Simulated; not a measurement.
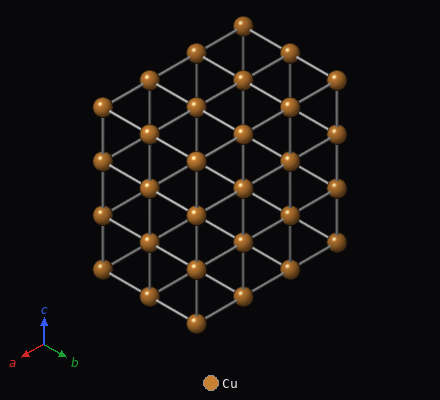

Cu (Pm-3m, No. 221): the end point of a relaxation with DFT, r2SCAN, plane waves (500 eV) with PAW, scalar-relativistic; the starting structure was generated, so it need not be a known form of this composition.

```
Cu
1.0
     2.36909    0.00000    0.00000
     0.00000    2.36909    0.00000
     0.00000    0.00000    2.36909
Cu
1
Direct
  0.00000 0.00000 0.00000
```

**What will a Z-contrast image along [111] show? Simulation: incoherent imaging, intensity Z^1.8 per atom, probe width 1.30 Å, thin sample. A slight drift was added.**

The columns repeat on a hexagonal net with a repeat of 1.93 Å (plane group p6mm). All columns are alike (Cu). The shortest distance between visible columns is 1.93 Å in projection. Along the beam the structure repeats every 4.10 Å (by the cell; the image doesn't show it).

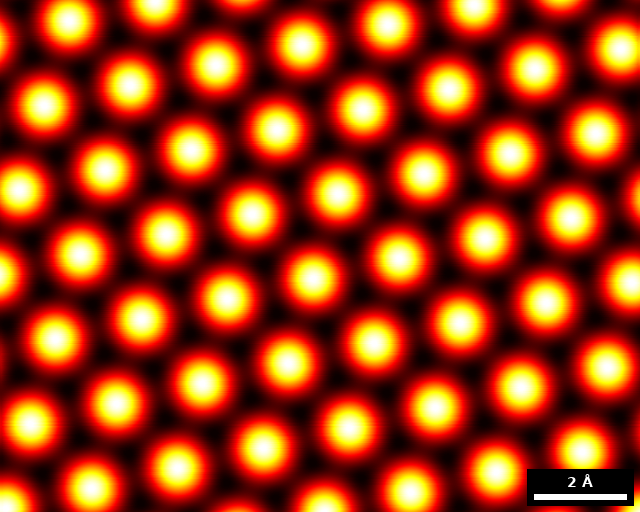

The simulated image.

Time and hardware: the r2SCAN relaxation behind this needed 21 s on one thread of Intel Xeon Platinum 8259CL (Skylake/Cascade Lake). The host was shared, and the program was a development build.
